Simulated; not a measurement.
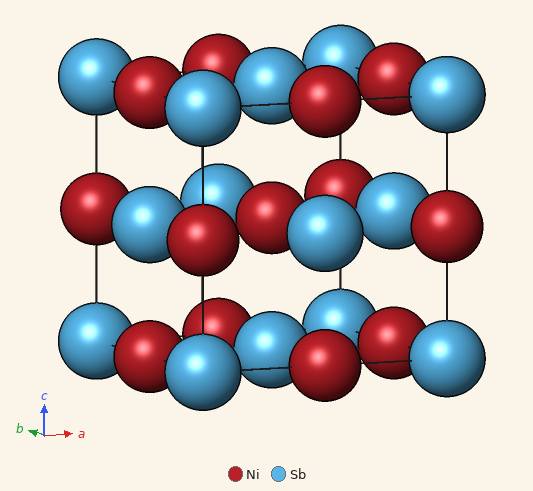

The image is a spheres-only drawing of a crystal, viewed slightly off an axis. Lines trace the edges of the conventional unit cell.

NiSb, rock salt (NaCl type), space group Fm-3m (No. 225), a = 5.267 Å, b = 5.267 Å, c = 5.267 Å, α = 90.00°, β = 90.00°, γ = 90.00°. It goes back to a structure type filled with these elements by a generator (whether the compound takes this form wasn't checked). Earlier steps of the study, as a rule a relaxation of our own, may have changed the cell and positions, so they can lie some per cent off the listed ones. A calculation with the program used it as input.

This one geometry was computed with an electronic-structure code (DFT, plane waves, PAW) at five levels of theory: r2SCAN, PBE with spin-orbit coupling, PBEsol, PBE and LDA.

### Which level gives the highest pressure at this volume, and what does that say about its equilibrium volume?

Highest: PBE with spin-orbit coupling (0.0 GPa) and PBE (0.0 GPa), which points to the largest equilibrium volume. Lowest, with the smallest volume: LDA (-8.3 GPa). Levels within 0.5 GPa of each other can't be told apart.

### How does the band gap change with the level of theory?

All levels give a metal.

### Collect the results in a table.

| level | cutoff (eV) | k-mesh of the run's cell | gap (eV) | pressure (GPa) |
| --- | --- | --- | --- | --- |
| r2SCAN | 500 | 12×12×12 | metal | -2.6 |
| PBE with spin-orbit coupling | 420 | 12×12×12 | metal | 0.0 |
| PBEsol | 420 | 12×12×12 | metal | -5.2 |
| PBE | 420 | 12×12×12 | metal | 0.0 |
| LDA | 420 | 12×12×12 | metal | -8.3 |

Gaps are taken on the k-mesh, the band path or extra points of each run.

Wall times with 2 atoms in the input: PBE single point, 1.4 s; LDA single point, 3.6 s; PBEsol single point, 3.9 s; r2SCAN single point, 38 s; PBE single point with spin-orbit coupling, 70 s. They ran on 2 threads of Arm Neoverse V2. Launch command: `dft run input.yaml --threads 2 --pin off --max-ram 2662MiB --backend cpu --events-out ev --progress --plain --runs-dir out`. Each time covers all that its run computed. The hosts were shared, and the program was a development build.
